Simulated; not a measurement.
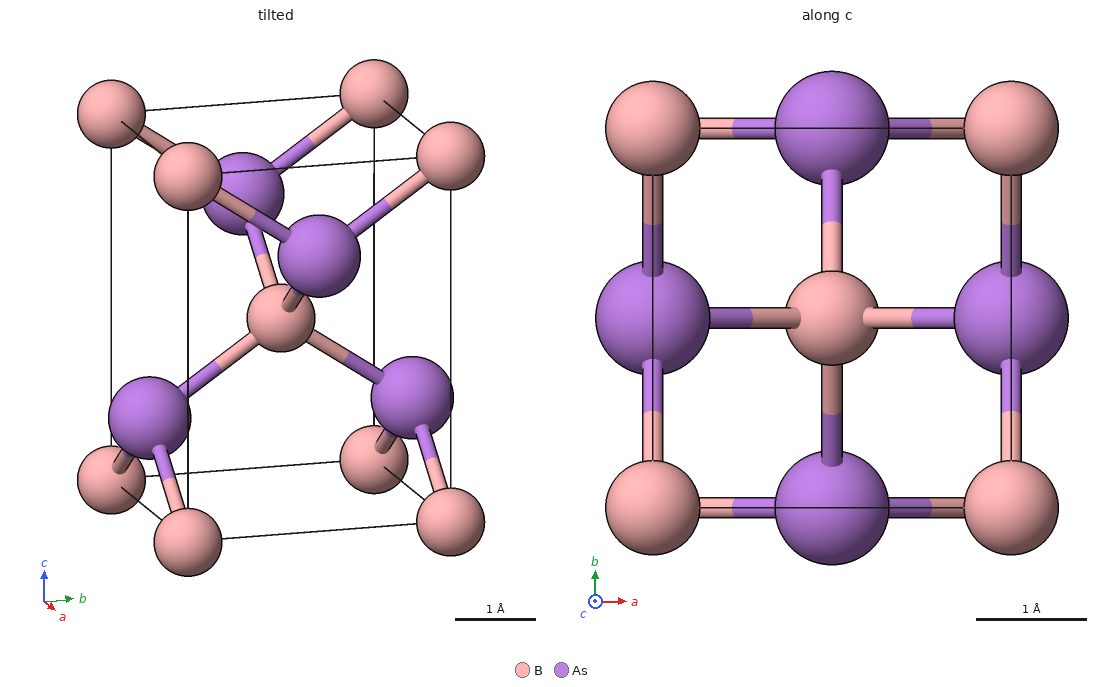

Crystal structure, ball-and-stick style, seen slightly off an axis and along the c axis. Atoms at the boundary of the conventional unit cell (the box) are drawn once for each face, edge or corner they touch.

BAs, space group Imm2 (No. 44), a = 3.287 Å, b = 3.479 Å, c = 4.784 Å, α = 90.00°, β = 90.00°, γ = 90.00°. The cell started as a structure type filled with these elements by a generator (whether the compound takes this form wasn't checked). The cell was then strained or its atoms displaced on purpose. An electronic-structure calculation with the program was run on it.

This one geometry was computed with an electronic-structure code (DFT, plane waves, PAW) at three levels of theory: PBE, r2SCAN and HSE06. It was relaxed with r2SCAN and then strained.

Question: Which level gives the highest pressure at this volume, and what does that say about its equilibrium volume?

Answer: Highest: PBE (2.5 GPa), which points to the largest equilibrium volume. Lowest, with the smallest volume: HSE06 (-0.7 GPa). Levels within 0.5 GPa of each other can't be told apart.

Question: How does the band gap change with the level of theory?

Answer: PBE: a gap of 0.65 eV, indirect; r2SCAN: a gap of 0.82 eV, indirect; HSE06: a gap of 1.28 eV, indirect.

Question: Collect the results in a table.

Answer:
| level | cutoff (eV) | k-mesh of the run's cell | gap (eV) | pressure (GPa) |
| --- | --- | --- | --- | --- |
| PBE | 420 | 10×10×10 | 0.65 | 2.5 |
| r2SCAN | 500 | 10×10×10 | 0.82 | 0.4 |
| HSE06 | 420 | 6×6×6 | 1.28 | -0.7 |

Gaps are taken on the k-mesh, the band path or extra points of each run.

Wall time of the runs with 2 atoms in the input: PBE single point, 2.1 s; r2SCAN single point, 5 s; HSE06 single point, 24 s. They ran on 4 threads (processor not recorded). This isn't a like-for-like benchmark. The program was a development build.
